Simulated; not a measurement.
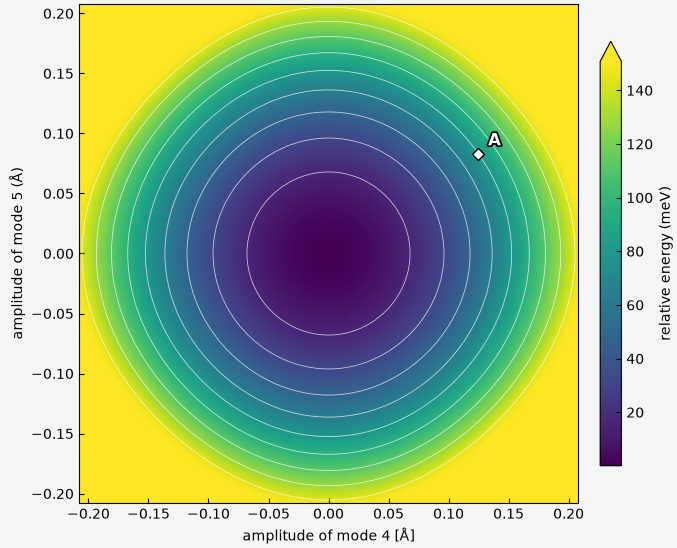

YbPb (P4/mmm, No. 123; 2 atoms in the cell). The energy is mapped over two normal modes frozen in (zone-centre modes of the 2-atom cell of this scan). Coordinates scanned: (1) amplitude of mode 4 (77 cm⁻¹), largest displacement; (2) amplitude of mode 5 (77 cm⁻¹), largest displacement. Nothing is relaxed (the cell and all other modes fixed). The scan uses an 11 × 11 grid; 21 points were computed and 100 follow by symmetry. Points are written as (first, second). All energies are given in meV per cell relative to the lowest grid point. Computed with DFT PBEsol, scalar-relativistic, plane waves, PAW. Settings: cutoff 420 eV, k-mesh 12×12×10 in the order of the run's cell vectors, gaussian smearing 0.15 eV, no spin polarisation.

In the figure: a smooth colour map with a few white contour lines, one colour for all values above the top of the scale, the point A. Between grid points the surface is interpolated.

Q: Which way does the force act at A, and how strong is it?

A: A, at (0.125 Å, 0.083 Å), is not a stationary point. The computed force is 890 meV for each Å towards smaller values of the first coordinate and 630 meV for each Å towards smaller values of the second coordinate.

Run time: the run behind this (2 atoms in its input) took 7.8 min of wall time on 2 threads of Arm Neoverse V2. Launch command: `dft run input.yaml --threads 2 --pin off --max-ram 5120MiB --backend cpu --events-out ev --progress --plain --runs-dir out`. The host was shared, and the program was a development build.
